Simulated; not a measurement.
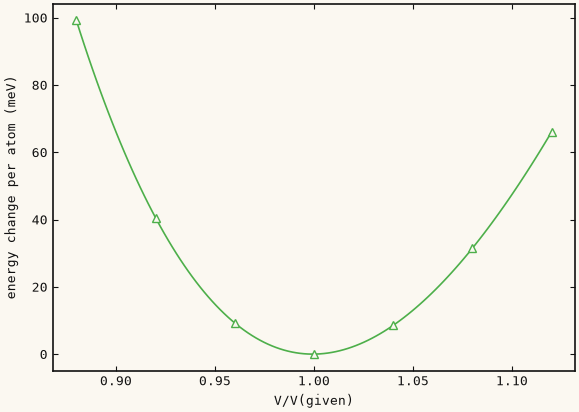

The picture above shows the energy change per atom against V/V(given) for Si, space group Fd-3m (No. 227).

Structure:
```
Si
1.0
     0.00000    2.74755    2.74755
     2.74755    0.00000    2.74755
     2.74755    2.74755    0.00000
Si
2
Direct
  0.50000 0.50000 0.50000
  0.75000 0.75000 0.75000
```

Computed with an electronic-structure code: plane-wave DFT, scalar-relativistic PAW made under PBE with cores redone for the functional, no dispersion; the given relaxed cell is scaled uniformly, energy at zero smearing counts from the unscaled cell, pressure at the given Fermi-Dirac smearing is positive in compression. Level: revPBE, no spin polarisation.

- wave cutoff: 420 eV
- smearing width: 0.05 eV
- k mesh: 9×9×9

V(given) is 20.74 Å³/atom.

This calculation gives: equilibrium volume 20.73 Å³/atom and bulk modulus 85.8 GPa.

Now the level changes from revPBE to PBEsol, each curve being scaled from that level's own relaxed cell. Predict the effect.

The equilibrium volume falls from 20.73 to 20.05 Å³/atom (−3.3 %) and the bulk modulus rises from 85.8 to 93.5 GPa (+9.0 %).

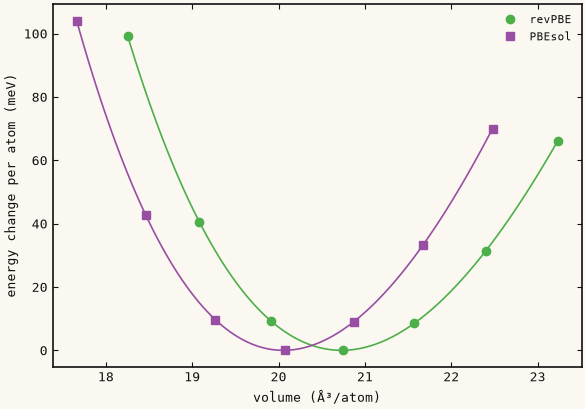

The two results together.

V0 and the bulk modulus come from third-order Birch–Murnaghan fits.

Wall-clock times with 2 atoms in the input: revPBE equation of state (7 runs), 0.6 to 0.64 s each on 4 threads; PBEsol equation of state (7 runs), 0.92 to 1.3 s each on one thread. The processor wasn't recorded. This isn't a like-for-like benchmark. The program was a development build.
